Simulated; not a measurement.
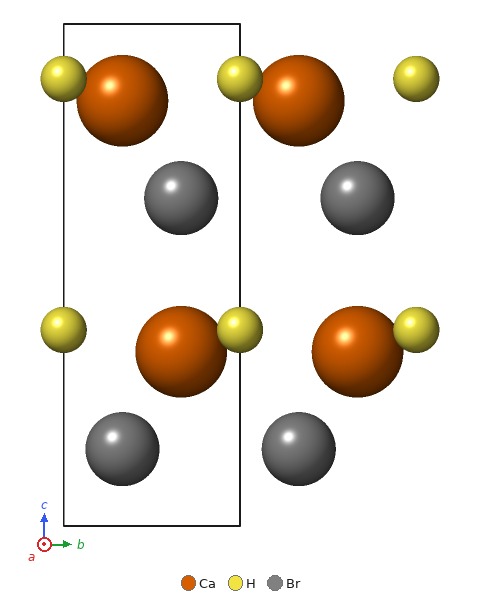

Projection along an edge of the hexagonal mesh, stacking direction c upwards. Every atom sits on one of the three columns of the mesh; call them A, B, C in the order in which they first turn up. The sequence starts with the first layer at or above the cell's origin.

System CaHBr; source of the atomic positions: coordinates from a relaxation with DFT, PBEsol, plane waves, PAW.

**List the layers of one repeat.**

Br(A) – Ca(B) – H(C) – Br(B) – Ca(A) – H(C) (six layers in 9.62 Å).

**How are the Br layers alone stacked?**

Br layers alone: AB, the hexagonal type.

**Which positions between or in the Br layers do the other atoms fill?**

Ca: two tetrahedral sites; H: two octahedral sites, counted in one hexagonal cell.

Heights of the layers:

```tsv
layer	atoms (column)	height (Å)	to next (Å)
1	Br(A)	1.47	1.87
2	Ca(B)	3.34	0.42
3	H(C)	3.76	2.53
4	Br(B)	6.28	1.87
5	Ca(A)	8.15	0.42
6	H(C)	8.57	2.53
```

The PBEsol relaxation behind this (6 atoms in its input) took 11 s (wall time) on 2 threads of AMD EPYC 7R13 (Zen 3), with a peak memory of 0.57 GiB. The host was shared, and the program was a development build.
